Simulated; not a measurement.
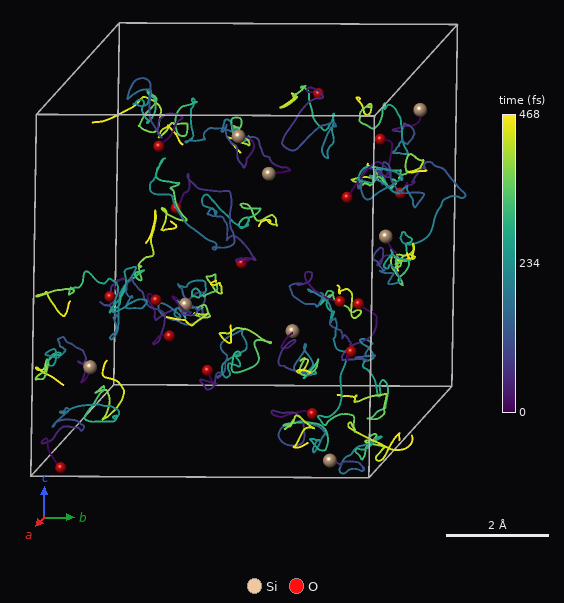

Molecular dynamics of an amorphous cell of composition SiO₂ (24 atoms in the cell), 468 fs long. Lines trace each atom's path, coloured by time; spheres stand at the starting positions. Seen slightly off an axis in the simulation cell.

All numbers below come from DFT PBE, scalar-relativistic, plane waves, PAW. Run with plane-wave cutoff 420 eV; k-point mesh 1 × 1 × 1; Fermi-Dirac smearing 0.345 eV; volume 1.16 times that of the reference cell; set temperature 4000 K; time step 2 fs.

### Describe the motion.

In the second half of the run the atoms are, in the root-mean-square, this far from where they began (common drift taken out): O 1.32 Å, Si 1.27 Å. That is a large part of the typical shortest distance between atoms in the first frame, about 1.7 Å and still growing: the atoms leave their places as in a liquid. Bond changes: 7 O–Si bonds break between 44 fs and 468 fs; 10 O–Si bonds form between 46 fs and 454 fs; one O–Si contact opens and closes in turn; one Si–Si contact opens and closes in turn; 4 Si–Si bonds break between 122 fs and 426 fs. Over the second half the temperature averages 4182 K (spread ±692 K). The potential energy in the second half lies on average 904 meV per atom below the first frame. The first frame is far from relaxed (forces up to 21.2 eV/Å), so much of the motion is the structure settling. The mean pressure there is 0.2 GPa.

Limits of the set-up: the periodic images lie only 6.8 Å apart, so the values are limited by the cell's size.

The PBE dynamics run behind this (24 atoms in its input) needed 5.6 min (wall time) on 2 threads of Arm Neoverse V2, with a peak memory of 0.45 GiB. Command: `dft run input.yaml --threads 2 --pin off --max-ram 5120MiB --backend cpu --events-out ev --progress --plain --runs-dir out`. The host was shared with other jobs. The program was a development build.
